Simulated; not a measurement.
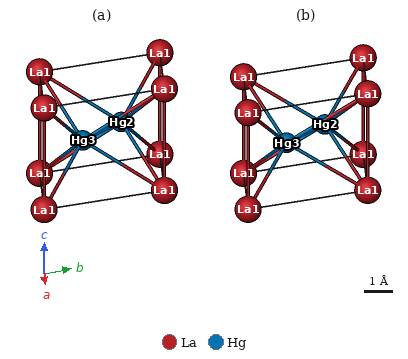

The structure of a crystal of LaHg2 (a generated structure, set up in P6/mmm) before (left) and after (right) a relaxation, at one scale.

Style: ball-and-stick. Shown: the cell of the calculation, from a free direction.

The calculation used DFT PBE, scalar-relativistic, plane waves, PAW. Set-up: plane-wave cutoff 420 eV; k-point mesh 9 × 9 × 8; occupations gaussian; smearing width 0.05 eV; no spin polarisation; cell and atoms relaxed; force threshold 0.01 eV/Å; at most 50 steps.

Q: Describe what moved and what it gained.

A: Over 5 accepted moves (6 points after the start) the energy falls by 13.8 meV per atom. All forces vanish by symmetry, so only the cell relaxes. The pressure goes from −2.39 to 0.01 GPa. At 1 point the geometry stayed and the basis and grid were re-selected for the new cell (energy shift of 0.4 meV per atom at most each time). The atoms keep their places relative to the cell (all moves are under 0.005 Å). The drawn cell changes as follows: a = b 5.118 → 5.090 Å (−0.5 %), c 3.796 → 3.610 Å (−4.9 %); the volume changes by −5.9 %. Near-neighbour distances that change, for instance: La1–La1 3.796 → 3.610 Å, La1–Hg2 3.512 → 3.449 Å, Hg2–Hg3 2.955 → 2.939 Å. The space group stays P6/mmm (No. 191).

The PBE cell relaxation behind this (3 atoms in its input) took 8.9 s (wall time) on 8 threads of Arm Neoverse V1, with a peak memory of 0.57 GiB. The command was `dft run input.yaml --threads 8 --pin off --max-ram 14336MiB --backend cpu --events-out ev --progress --plain --runs-dir out`. The host was shared with other jobs. The program was a development build.
